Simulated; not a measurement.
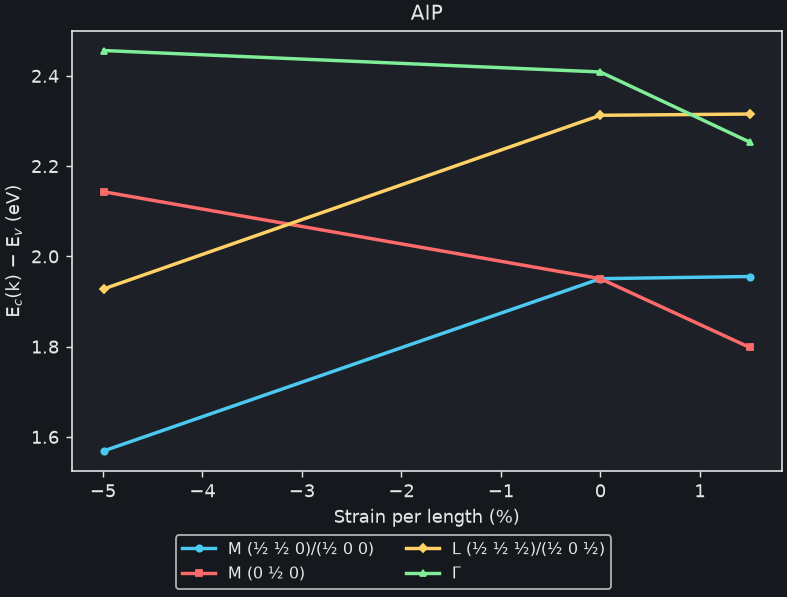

Lowest conduction level at each named k point, counted from the valence-band top at Γ.

System: wurtzite AlP, space group P6_3mc, 4 atoms in the cell, relaxed with r2SCAN; unstrained, a = 3.867 Å, c = 6.352 Å (hexagonal axes). The cell is strained along x with the other two lengths held, and the atoms are relaxed again with r2SCAN. Points keep the names of the unstrained cell; those that the strain makes unlike carry their reduced coordinates. Level of theory: PBE, built-in PAW set, no spin polarisation, no spin-orbit coupling, 12×12×4 k mesh, 420 eV cutoff.

Question: How does the strain split the M points of the conduction band?

Answer: Unstrained, the M points are equivalent. At −4.99 % the lowest conduction level is 1.57 eV at M (½ ½ 0)/(½ 0 0) and 2.14 eV at M (0 ½ 0) above the valence top, a splitting of 0.57 eV, or 115 meV for each 1 % of strain on average.

The values:
```csv
strain,M (½ ½ 0)/(½ 0 0) (eV),M (0 ½ 0) (eV),L (½ ½ ½)/(½ 0 ½) (eV),Γ (eV)
−4.99 %,1.57,2.14,1.93,2.46
0 %,1.95,1.95,2.31,2.41
+1.5 %,1.96,1.80,2.32,2.25
```

The strain splits the twofold valence top at Γ, and levels count from its highest part. LDA, GGA and most meta-GGA functionals understate gaps. The usual form of AlP is zincblende.

Time and hardware: 3 timed runs behind this (PBE single point; inputs of 4 atoms) needed 3.5 to 6.3 s of wall time each, on 4 threads of Intel Xeon at 2.7 GHz (where recorded). Launch command of the longest: `dft run input.yaml --threads 4 --pin off --max-ram 4608MiB --backend cpu --events-out ev --progress --plain --runs-dir out`. Some hosts were shared, and the program was a development build.
